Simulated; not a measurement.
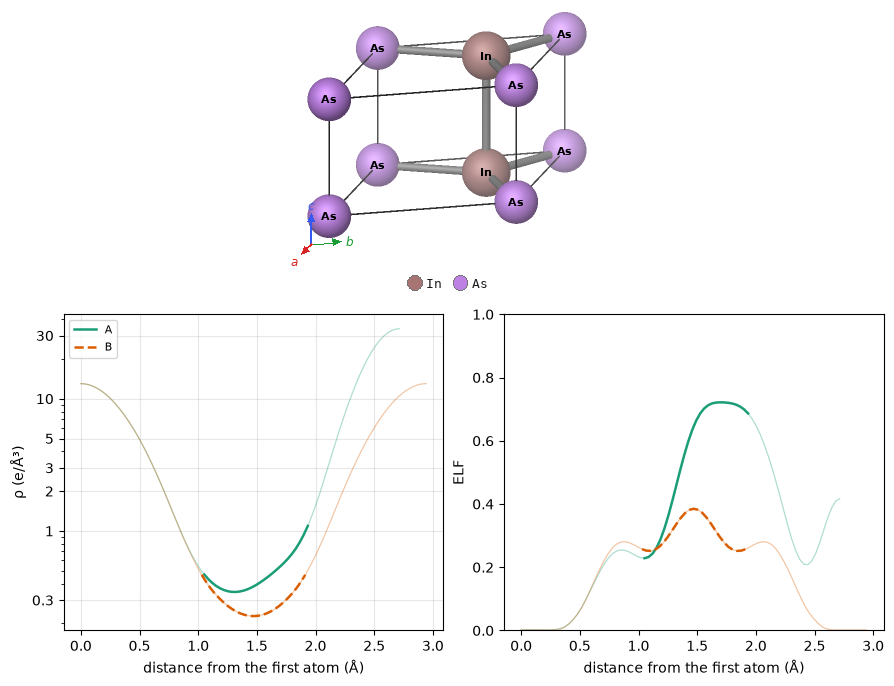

The picture shows: InAs. Valence electron density and electron localisation function along straight lines between neighbouring atoms. Thin, pale parts lie inside the atomic spheres. The structure is drawn too.

Space group P-6m2; a structure generated by program, which may or may not match a known phase.

The calculation used an electronic-structure code, DFT PBE+D3(BJ), scalar-relativistic, plane waves, PAW.

In a PAW calculation such maps are meaningful between the atoms, not at the nuclei.

Question: Which curve belongs to which contact (In–As and In–In)? The first atom named is at distance zero.

Answer: Curve A: In–As (2.71 Å): ρ is about 0.35 e/Å³ halfway; the ELF is about 0.50 at the midpoint. Curve B: In–In (2.94 Å): ρ at the midpoint is about 0.23 e/Å³; the ELF is about 0.40 at the midpoint: no shared electron pair shows on this line.

Timing: the PBE+D3(BJ) cell relaxation behind this (2 atoms in its input) took 6.1 min (wall time) on one thread of Arm Neoverse V2, with a peak memory of 0.58 GiB. The host was shared, so the time is rough. The program was a development build.
